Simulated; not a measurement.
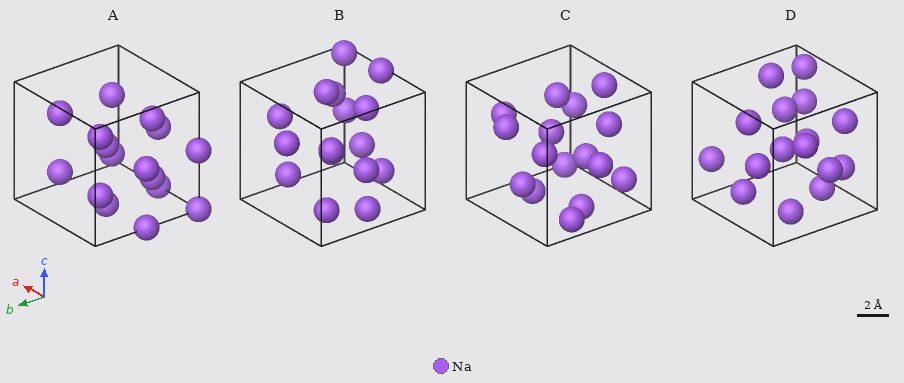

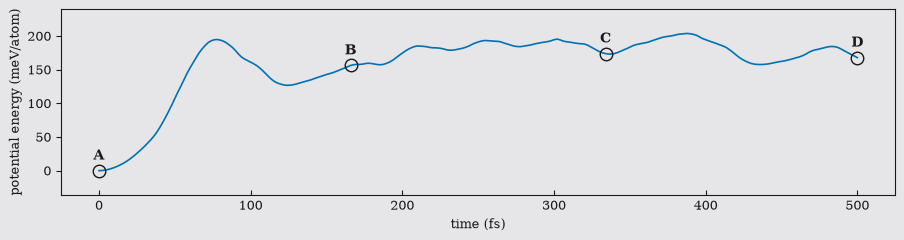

Molecular dynamics of a 16-atom cell of Na, 500 fs long. The cell was cut from the bcc crystal. Frames (A at 0 fs, B at 166 fs, C at 334 fs, D at 500 fs) and the history of the run. A spheres-only model of the simulation cell, seen from a free direction. Atoms that leave the cell re-enter on the other side.

These are results of an electronic-structure code, DFT LDA, scalar-relativistic, plane waves, PAW, not measurements. Settings: plane-wave cutoff 420 eV; k-point mesh 1 × 1 × 1; Fermi-Dirac smearing 0.16 eV; low-accuracy preset; volume 1.05 times that of the reference cell; Langevin thermostat (NVT); set temperature 1800 K; time step 2 fs; friction 0.02 per fs.

Question: What do the frames and curves show?

Answer: The mean temperature in the second half is 1805 K (standard deviation 388 K). The potential energy in the second half lies on average 183 meV per atom above the first frame. In the second half of the run the atoms are, in the root-mean-square, this far from where they began (common drift taken out): Na 1.69 Å. That is a large part of the typical shortest distance between atoms in the first frame, about 3.7 Å and still growing: the atoms leave their places as in a liquid, so the crystal loses its order.

Limits of the set-up: the k-point mesh may be coarse for a cell with partly filled bands; the program's low-accuracy preset was used.

The run took of the order of 7 core-minutes on a shared host.
